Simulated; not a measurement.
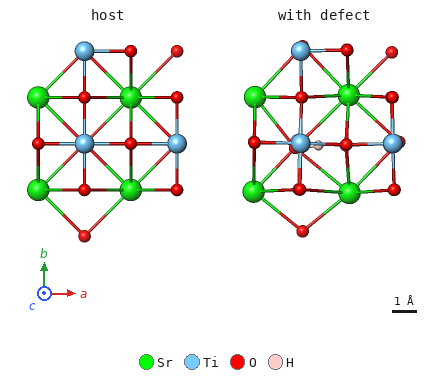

Left: perfect SrTiO3. Right: the same region with one point defect, after relaxing the atoms in a supercell of 40 sites. The picture is a ball-and-stick view of the atoms within 4.6 Å of one point, in a slice 4.2 Å thick across the line of sight, seen along the c axis.

Theory: DFT, PBEsol, PAW, plane waves. Settings: plane-wave cutoff 420 eV; k-point mesh 1 × 1 × 1; mesh shifted by (0.25, 0.25, 0.25); collinear spin. Fermi-Dirac smearing of 0.01 eV. A uniform background neutralises the charged cell. The axes drawn are those of the host's conventional cell.

Which defect is it?

An extra hydrogen atom is put between the host's atoms (an interstitial).

The charge state of the cell is −1.

How does the lattice respond?

The H atom starts at a place that has, in the undisturbed host, about 1 Sr at 1.38 Å, 1 O at 1.38 Å around it and ends with 1 O at 1.00 Å. Of the host's atoms, an oxygen atom moves furthest from its site, by 0.38 Å. The H atom itself moves about 1.07 Å from where it was put, the exact value depending on how a shift of the host is counted. The cell's net moment is 0.16 μB.

Limits of the set-up: the periodic images lie only 7.8 Å apart, so the values are limited by the cell's size; the cell is charged, on a uniform background, and energies carry no finite-size correction.

The PBEsol relaxation behind this (41 atoms in its input) needed 26 s on one NVIDIA GB200 GPU, with 8 threads of Arm Neoverse V2. Command: `dft run in.yaml --threads 8 --pin off --max-ram 118750MiB --runs-dir r --events-out ev --progress --plain --backend cuda --devices 0, --max-vram 170GiB`. The machine was shared, and the program was a development build.
